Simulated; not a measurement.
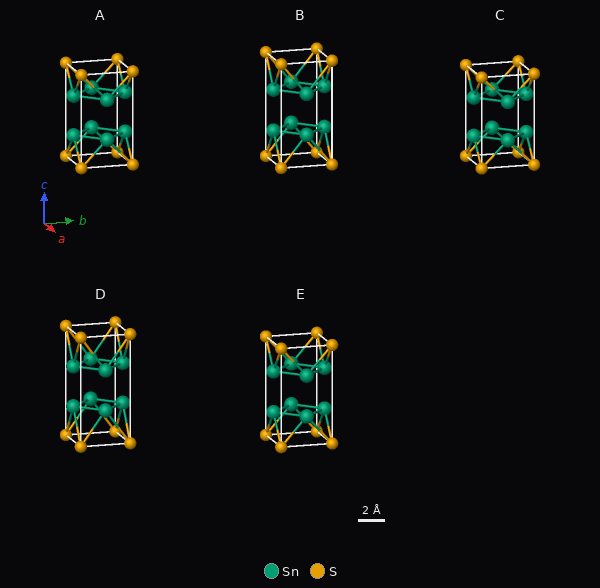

5 geometries from one relaxation of crystalline Sn₄S (a generated structure, set up in P4/mmm) (coarse preliminary run), in shuffled order. Style: ball-and-stick. Shown: the cell of the calculation, slightly off an axis.

Method: DFT PBE, scalar-relativistic, plane waves, PAW. (plane-wave cutoff 420 eV; k-point mesh 4 × 4 × 2; occupations gaussian; smearing width 0.1 eV; no spin polarisation; cell and atoms relaxed; force threshold 0.04 eV/Å; at most 70 steps)

### Put them in the order of the run, from the start to the converged end.

D, B, E, A, C. They are steps 0, 1, 2, 3, 6, at +1.281 eV per cell of the calculation, +0.542 eV per cell of the calculation, +0.203 eV per cell of the calculation, +59.1 meV per cell of the calculation relative to the last. Over 5 accepted moves (6 points after the start) the energy falls by 1.281 eV per cell of the calculation. Largest force component: 0.65 eV/Å at the start, 0.032 eV/Å at the end. The pressure goes from 0.23 to 0.13 GPa. At 1 point the geometry stayed and the basis and grid were re-selected for the new cell (energy shift of 0.4 meV per cell of the calculation at most each time). The largest moves relative to the cell, 0.20 Å, are those of Sn atoms. S stays in place. The drawn cell changes as follows: a = b 4.119 → 4.367 Å (+6.0 %), c 8.963 → 7.471 Å (−16.6 %); the volume changes by −6.3 %. Some distances before and after: S–Sn 3.503 → 3.073 Å, Sn–Sn 2.913 → 3.088 Å. The space group stays P4/mmm (No. 123).

Limits of the set-up: the k-point mesh may be coarse for a cell with partly filled bands.

The PBE cell relaxation behind this (5 atoms in its input) needed 33 s on one thread of Arm Neoverse V1, with a peak memory of 0.4 GiB. Command: `dft run input.yaml --threads 1 --pin off --max-ram 2560MiB --backend cpu --events-out ev --progress --plain --runs-dir out`. The host was shared, so the time is rough. The program was a development build.
